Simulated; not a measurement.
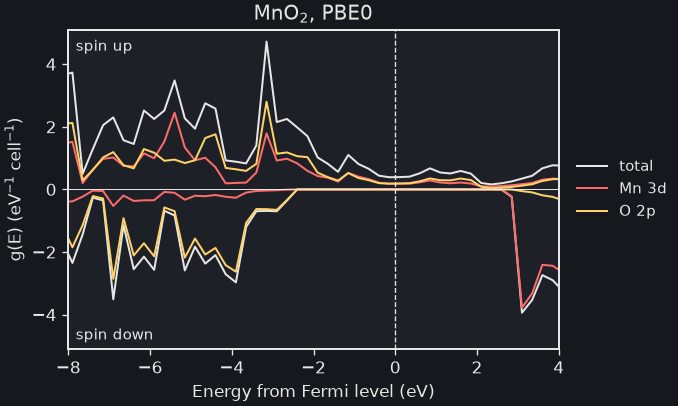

Write a caption that states what the plot shows.

Density of states of MnO$_{2}$, space group I4_1/amd, 6 atoms in the cell, a structure borrowed from another compound, cell charge −1 e. Method: DFT with PBE0, PAW plane waves, spin-polarised, 5×5×4 k mesh. Energies are counted from the Fermi level. The partial curves are projected on Löwdin-orthogonalised atomic shells. Spin-down states are drawn negative.

It is a half-metal: only one spin has states at the Fermi level. The density of states at the Fermi level is about 0.39 per eV and cell (mean within 0.25 eV), or 0.065 per atom. By projected weight, the states within 0.3 eV of the Fermi level are O 2p (50 %) and Mn 3d (50 %). At the Fermi level spin up gives about 0.39 and spin down about 0 states per eV, a polarisation (up − down)/(up + down) of about 1.0. The two spin channels differ: the cell has a net moment of 7.0 μB, with spin up in the majority.

The structure was built from a prototype or by substitution, so it need not be a known phase. The atoms aren't at rest in this cell (largest force 9.3 eV/Å), so the relaxed material can differ. The cell carries a charge of -1 e on a uniform background.

Cost: the run behind this (6 atoms in its input) took 2.1 min (wall time) on 4 threads (processor not recorded). The program was a development build.
